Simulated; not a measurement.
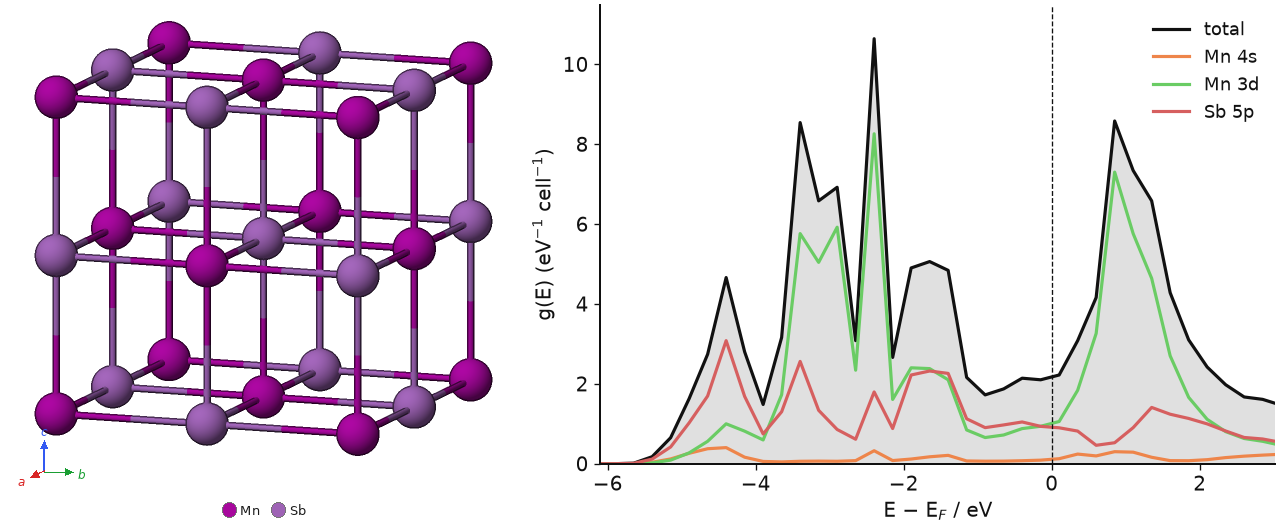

Density of states, beside the structure. Energies are counted from the Fermi level. The partial curves are projected on Löwdin-orthogonalised atomic shells.

The material is MnSb, space group Fm-3m, 4 atoms in the cell; a = 4.00 Å, b = 4.00 Å, c = 5.66 Å, α = 90.00°, β = 90.00°, γ = 90.00°.

Computed with an electronic-structure code: DFT with PBE, PAW plane waves, spin-polarised, 6×6×4 k mesh, 420 eV cutoff, Fermi-Dirac smearing of 0.1 eV.

Q: What is the density of states at the Fermi level?

A: It is a metal. The density of states at the Fermi level is about 2.2 per eV and cell (mean within 0.25 eV), or 0.54 per atom.

Q: Where is the centre of the Mn 3d band?

A: Over the range shown, the centre of the Mn 3d weight lies 1.1 eV below the Fermi level, and about 55 % of the shell is filled.

Q: Which states dominate at the Fermi level?

A: By projected weight, the states within 0.3 eV of the Fermi level are Mn 3d (50 %) and Sb 5p (45 %).

This magnetic state lies 16 meV an atom above the lowest one found. The structure was built from a prototype or by substitution, so it need not be a known phase.

The run behind this (4 atoms in its input) took 52 s on one thread (processor not recorded). The program was a development build.
